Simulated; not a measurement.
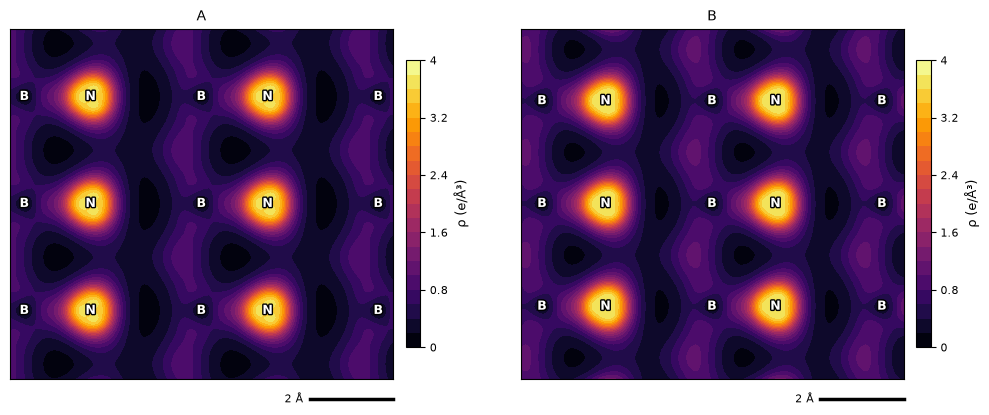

BN. The valence pseudo-density of two cells that differ in size, on the (11̄0) plane of each (indices in the axes of the calculation cell), at one length scale and on one colour scale: A has 6.1 Å³ an atom and B 5.4.

These are results of an electronic-structure code, DFT, HSE06, plane waves, PAW, not measurements.

The larger cell:

```
B N
1.0
     2.56939    0.00000    0.00000
    -1.28469    2.22516    0.00000
     0.00000    0.00000    4.24989
B N
2 2
Direct
  0.33333 0.66667 0.00008
  0.66667 0.33333 0.50008
  0.33333 0.66667 0.37492
  0.66667 0.33333 0.87492
```

The smaller cell: a = 2.468 Å, b = 2.468 Å, c = 4.082 Å, α = 90.00°, β = 90.00°, γ = 120.00°.

> What does the compression do to the bonding and the properties?

From the larger cell to the smaller, B–N goes from 1.59 to 1.53 Å, and the density at its midpoint from 1.4 to 1.6 e/Å³; the pressure goes from −15 to 37 GPa; the Kohn–Sham gap goes from 6.6 eV to 6.3 eV.

Time and hardware: of two timed runs behind this (HSE06 single point; inputs of 4 atoms), the shorter took 56 s of wall time and the longer 1.9 min, on one NVIDIA H100 GPU, with 2 threads of AMD EPYC 7R13 (Zen 3). The hosts were shared with other jobs. The program was a development build.
